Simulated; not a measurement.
Input

```
crystal:
  lattice:
    - [0.0, 2.7253992947, 2.7253992947]
    - [2.5643281964, 0.0, 2.7253992947]
    - [2.5643281964, 2.7253992947, 0.0]
  atoms:
    - { symbol: Ga, position: [0.0, 0.0, 0.0] }
    - { symbol: P, position: [0.25, 0.25, 0.25] }
kpoints:
  mp_grid: { grid: [8, 8, 8] }
  band_path:
    path:
      - [0.0, 0.0, 0.0]
      - [-0.5, -0.5, 0.0]
      - [-0.375, -0.375, 0.25]
      - [-0.375, 0.0, 0.375]
      - [0.0, 0.0, 0.5]
      - [-0.5, -0.25, 0.25]
      - [0.0, 0.419271, 0.419271]
    npoints: 1
hamiltonian:
  xc: pbe
scf:
  occupations: { method: fermi_dirac, width: 0.02 }
  n_extra_bands: 4
output:
  forces: true
  stress: true
  eigenvalues: true
  write_density: true
  write_potential: true
  elf: true
  volumetric_format: npy
```

Run with:

```sh
dft run input.yaml --threads 4 --pin off --max-ram 3686MiB --backend cpu --events-out ev --progress --plain --runs-dir out
```

Below, planes, directions and counts refer to the conventional cell (a = 3.85 Å, b = 3.85 Å, c = 5.13 Å, α = 90.00°, β = 90.00°, γ = 90.00°).

Space group I-4m2; started from the zincblende prototype, which need not be the ambient phase; changed on purpose from its base cell (uniaxial x strain -5.9%); computed pressure about 8 GPa in this cell.

Computed with DFT, PBE, plane waves, PAW.

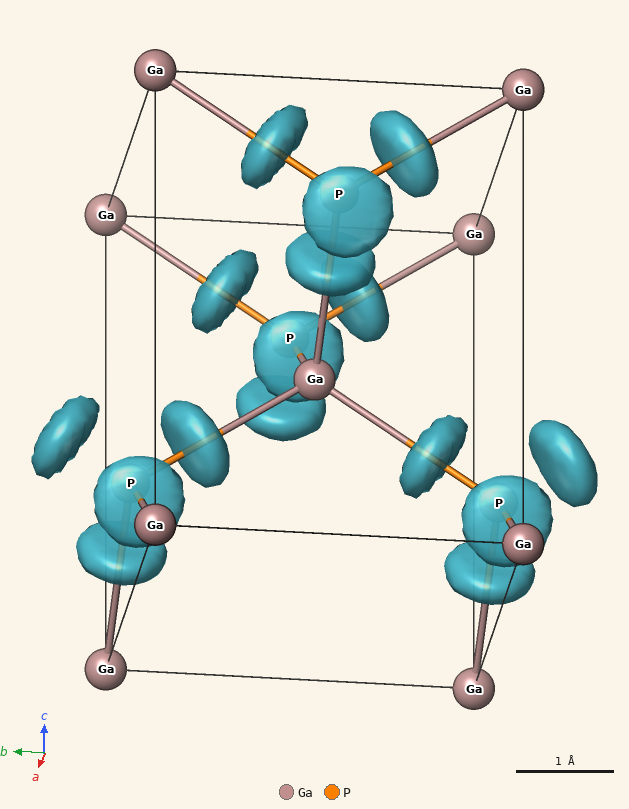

GaP. Isosurface of the ELF at 0.85 (cyan), seen at an oblique angle. Core shells and regions of very low density are left out. Sticks mark near contacts.

In a PAW calculation such maps are meaningful between the atoms, not at the nuclei.

Q: What do the ELF domains correspond to?

A: The ELF exceeds this value in eight lobes of the valence shell of P pointing towards Ga (polar bonds), counted in one cell of 4 atoms. Regions shared between cells count once. Along the contacts the grid gives the following. Ga–P (2.31 Å): the ELF peaks at about 0.90 in the valence shell of P, 0.9 Å from its nucleus, and is about 0.75 at the midpoint.

Q: Does the calculation make it a metal, or give it a gap?

A: It is gapped, with a Kohn–Sham gap of 0.90 eV at the computed k-points (the band edges may lie off the mesh, which would make the gap smaller).

The PBE single point behind this (2 atoms in its input) took 4.9 s of wall time on 4 threads (processor not recorded). The program was a development build.
